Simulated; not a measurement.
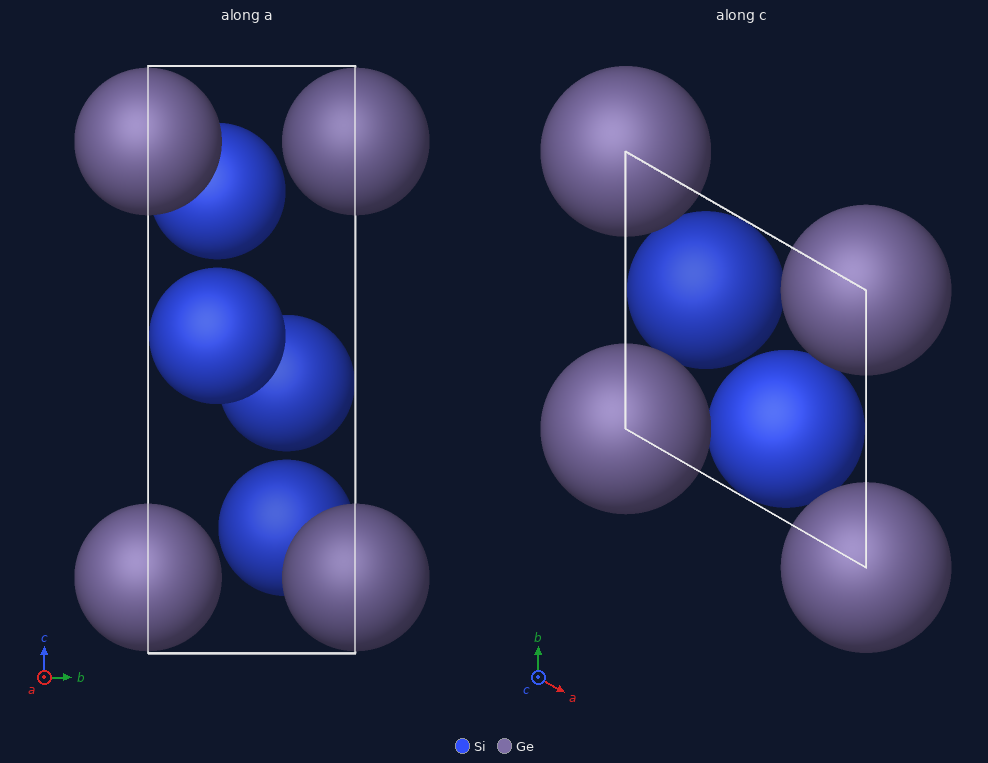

We look at a space-filling model of the crystal along the a axis and along the c axis. The conventional unit cell is outlined; an atom on or near a face, edge or corner is repeated at each equivalent position.

Si2Ge, space group P-3m1 (No. 164), a = 3.90 Å, b = 3.90 Å, c = 9.54 Å, α = 90.00°, β = 90.00°, γ = 120.00°.

Level of theory and settings: difference of finished runs, DFT, PBE, plane waves, PAW, a kinetic-energy cutoff of 420 eV.

Question: What is the electronic character?

Answer: A semiconductor at this level, with a gap of 0.58 eV.

The model was built from a structure type filled with these elements by a generator (whether the compound takes this form wasn't checked). Earlier steps of the study, as a rule a relaxation of our own, may have changed the cell and positions, so they can lie some per cent off the listed ones. A calculation with the program used it as input.
